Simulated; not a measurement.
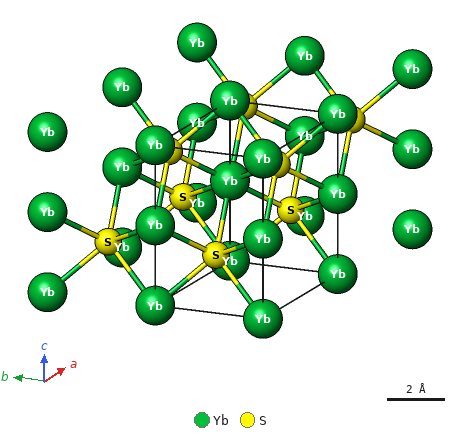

The starting point is crystalline YbS (built on the NiAs type). A ball-and-stick model of the cell of the calculation, repeated 2 × 2 × 1 with one cell outlined, seen from a free direction.

All numbers below come from DFT PBE, scalar-relativistic, plane waves, PAW. (plane-wave cutoff 420 eV; k-point mesh 10 × 10 × 6; occupations gaussian; smearing width 0.05 eV; no spin polarisation)

The variant: The cell is strained by −1.0 % along [1 2 0] and none across it (volume −1.0 %), the atoms keeping their fractional coordinates. No relaxation follows.

The input:
```yaml
crystal:
  lattice:
    - [3.9159591462, 0.0, 0.0]
    - [-1.9579795731, 3.3574068998, 0.0]
    - [0.0, 0.0, 6.8100233667]
  atoms:
    - { symbol: Yb, position: [0.0, 0.0, 0.0] }
    - { symbol: Yb, position: [0.0, 0.0, 0.5] }
    - { symbol: S, position: [0.3333333333, 0.6666666667, 0.25] }
    - { symbol: S, position: [0.6666666667, 0.3333333333, 0.75] }
basis:
  ecutwfc: 420
  ecutrho_ratio: 4
kpoints:
  mp_grid: { grid: [10, 10, 6] }
hamiltonian:
  xc: pbe
scf:
  occupations: { method: gaussian, width: 0.05 }
output:
  forces: true
  stress: true
  eigenvalues: true
```

Run as
```bash
dft run input.yaml --threads 2 --pin off --max-ram 2662MiB --backend cpu --events-out ev --progress --plain --runs-dir out
```

What does the calculation give for the changed structure?

Answer. The energy changes by less than 1 meV per atom. Pressure: 0.0 GPa before, 0.6 GPa after. The principal stresses (compression positive) are 1.2 GPa along [1 2 0] and 0.3 GPa across it. The largest forces, 0.033 eV/Å, act on S3 and S4. Both are metals. Near-neighbour distances before and after: S–Yb 2.830 → 2.812 to 2.826 Å. The space group (tolerance 0.01 Å) goes from P6_3/mmc (No. 194) to Cmcm (No. 63).

Limits of the set-up: 4f states are treated without a Hubbard U.

Wall-clock times with 4 atoms in the input: PBE single point, 9.7 s; PBE cell relaxation, 57 s. They ran on 2 threads of Arm Neoverse V2. Each time covers all that its run computed. The hosts were shared, and the program was a development build.
